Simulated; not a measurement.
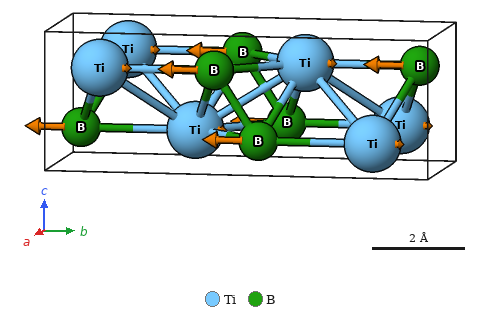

One vibrational mode of a crystal of TiB (a generated structure) at the zone centre. The orange arrows are the displacements of the atoms (eigenvector over the root of the mass), of arbitrary overall length and sign. The picture is a ball-and-stick view of the conventional cell (2 times the calculation's cell), seen slightly off an axis. Lengths and directions refer to the drawn axes.

Method: DFT PBE, scalar-relativistic, plane waves, PAW.

Input file:
```yaml
crystal:
  lattice:
    - [1.6409194244, -4.2514960451, 0.0]
    - [1.6409194244, 4.2514960451, 0.0]
    - [0.0, 0.0, 3.0546056138]
  atoms:
    - { symbol: Ti, position: [0.8562699738, 0.1437300262, 0.75] }
    - { symbol: Ti, position: [0.1437300262, 0.8562699738, 0.25] }
    - { symbol: B, position: [0.5576955373, 0.4423044627, 0.75] }
    - { symbol: B, position: [0.4423044627, 0.5576955373, 0.25] }
basis:
  ecutwfc: 420
kpoints:
  mp_grid: { grid: [16, 16, 16] }
hamiltonian:
  xc: pbe
scf:
  occupations: { method: fermi_dirac, width: 0.15 }
output:
  eigenvalues: true
phonons:
  method: dfpt
  eigenvectors: true
```

Command:
```bash
dft run input.yaml --threads 1 --pin off --max-ram 3072MiB --backend cpu --events-out ev --progress --plain --runs-dir out
```

The frequencies depend somewhat on the k-mesh and the smearing.

> Give the symmetry, activity and frequency of this mode.

This is the B₂u mode at 58.4 meV, optical level 4 of 9, counted from below, infrared-active by symmetry. The B sublattice moves against the Ti sublattice, along b; the kinetic energy is shared as B 82 %, Ti 18 %. The crystal is a metal, so free carriers screen the infrared response.

The PBE phonon run behind this took 5.8 min (wall time) on one thread of Intel Xeon Platinum 8259CL (Skylake/Cascade Lake), with a peak memory of 2.2 GiB. The host was shared, so the time is rough. The program was a development build.
